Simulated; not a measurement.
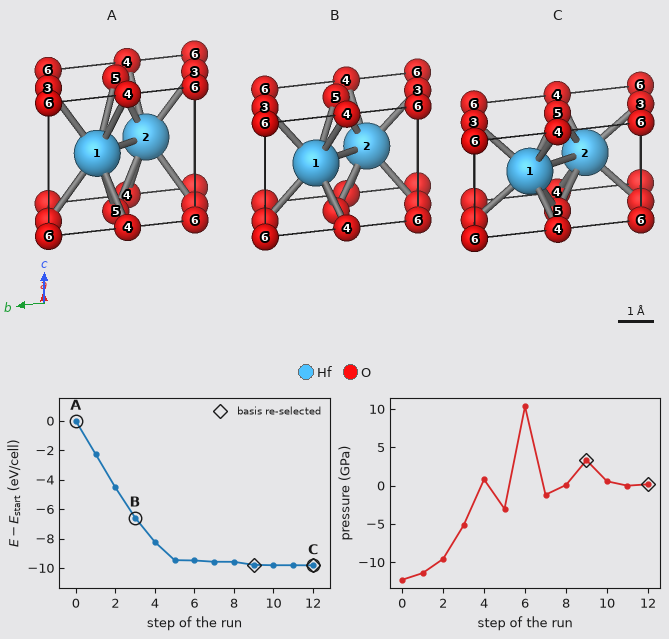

Frames of a relaxation of a crystal of HfO₂ (a generated structure, set up in P-62m) (coarse preliminary run), marked on the history of the run. The picture is a ball-and-stick view of the cell of the calculation, seen from a free direction.

These are results of DFT PBE, scalar-relativistic, plane waves, PAW, not measurements.

Input file:
```yaml
crystal:
  lattice:
    - [4.85674082, 0.0, 0.0]
    - [-2.42837041, 4.20606093, 0.0]
    - [0.0, 0.0, 3.89719354]
  atoms:
    - { symbol: Hf, position: [0.33333333, 0.66666667, 0.5] }
    - { symbol: Hf, position: [0.66666667, 0.33333333, 0.5] }
    - { symbol: O, position: [0.46051022, 0.0, 0.0] }
    - { symbol: O, position: [0.0, 0.46051022, 0.0] }
    - { symbol: O, position: [0.53948978, 0.53948978, 0.0] }
    - { symbol: O, position: [0.0, 0.0, 0.0] }
basis:
  ecutwfc: 420
kpoints:
  mp_grid: { grid: [6, 6, 4] }
hamiltonian:
  xc: pbe
scf:
  occupations: { method: gaussian, width: 0.1 }
  lower_state_search: "off"
output:
  forces: true
  stress: true
  eigenvalues: true
relax:
  adjacent_minimum: "off"
  f_tol: 0.04
  max_steps: 70
  cell: { stress_tol: 0.4 }
```

Run as
```bash
dft run input.yaml --threads 1 --pin off --max-ram 2560MiB --backend cpu --events-out ev --progress --plain --runs-dir out
```

Describe the path.

Answer. The largest moves relative to the cell, 0.22 Å, are those of O3, O4 and O5. O4 goes along +b. Hf stays in place. The volume changes by −5.3 %, with a = b 4.857 → 5.523 Å (+13.7 %), c 3.897 → 2.853 Å (−26.8 %). Some distances before and after: Hf1–Hf1 3.897 → 2.853 Å, Hf1–Hf2 2.804 → 3.189 Å, Hf1–O3 2.408 → 2.139 Å. Among the angles between lasting bonds that change: Hf1–O4–Hf2 71.2° → 96.4°, Hf1–O4–Hf1 108.0° → 83.6°, Hf1–O4–Hf2 170.9° → 180.0°. The space group (tolerance 0.01 Å) goes from P-62m (No. 189) to P6/mmm (No. 191). After 10 accepted moves (12 points after the start) the energy has fallen by 9.819 eV per cell of the calculation. The largest force component goes from 0.037 to 0.00065 eV/Å. The pressure goes from −12.28 to 0.18 GPa. The SCF was repeated twice at an unchanged geometry on a basis and grid sized afresh for the cell, which shifted the energy by 0.208 eV per cell of the calculation at most. Energy changes below include the shifts from bases selected anew. From step 0 to 3: O atoms move most (0.03 Å), volume −7.1 %, energy −6.576 eV per cell of the calculation. From step 3 to 12: O atoms move most (0.19 Å), volume +1.9 %, energy −3.244 eV per cell of the calculation.

Limits of the set-up: the k-point mesh may be coarse for a cell with partly filled bands.

The PBE cell relaxation behind this (6 atoms in its input) took 4.4 min on one thread of Intel Xeon at 2.5 GHz (Skylake/Cascade Lake), with a peak memory of 0.39 GiB. The host was shared, and the program was a development build.
